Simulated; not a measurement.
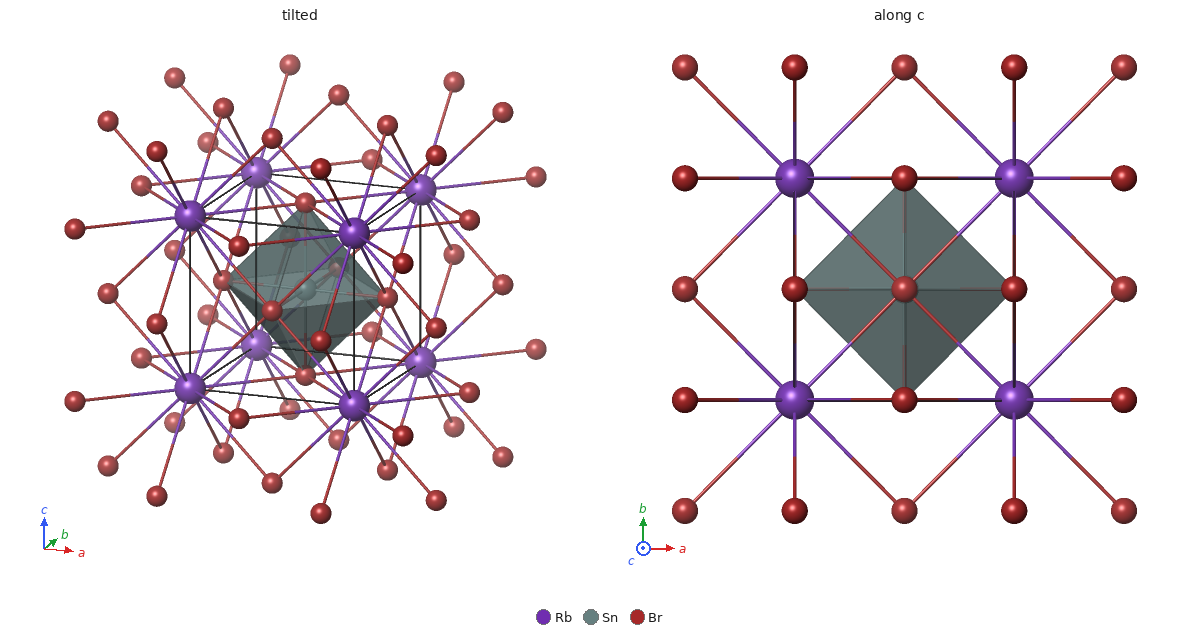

The figure gives a polyhedral picture of the atoms, viewed slightly off an axis and along the c axis. The wireframe shows the unit cell. Some atoms of the next cells are drawn as well.

RbSnBr₃, a = 5.762 Å, b = 5.820 Å, c = 5.820 Å, α = 90.00°, β = 90.00°, γ = 90.00°. Strictly the space group is P4/mmm (No. 123, within 0.01 Å). It is a distorted form of a primitive cubic structure, space group Pm-3m (No. 221) within 0.25 Å: cubic perovskite. The structure comes from a structure type filled with these elements by a generator (whether the compound takes this form wasn't checked). The cell was then strained or its atoms displaced on purpose. A calculation with the program used it as input.

This one geometry was computed with an electronic-structure code (DFT, plane waves, PAW) at three levels of theory: PBE, r2SCAN and HSE06. It was relaxed with r2SCAN and then strained.

How does the band gap change with the level of theory?

Answer. PBE: a gap of 0.38 eV, direct; r2SCAN: a gap of 0.55 eV, direct; HSE06: a gap of 0.80 eV, direct.

Collect the results in a table.

Answer.
| level | cutoff (eV) | k-mesh of the run's cell | gap (eV) | pressure (GPa) |
| --- | --- | --- | --- | --- |
| PBE | 420 | 4×4×4 | 0.38 | 0.9 |
| r2SCAN | 500 | 4×4×4 | 0.55 | 0.2 |
| HSE06 | 420 | 4×4×4 | 0.80 | 0.5 |

Gaps are taken on the k-mesh, the band path or extra points of each run.

Wall time of the runs with 5 atoms in the input: PBE single point, 8 s; r2SCAN single point, 20 s; HSE06 single point, 7.8 min. They ran on 2 threads of Arm Neoverse N1. Launch command: `dft run input.yaml --threads 2 --pin off --max-ram 2211MiB --backend cpu --events-out ev --progress --plain --runs-dir out`. Each time covers all that its run computed. The hosts were shared, so the times are rough. The program was a development build.
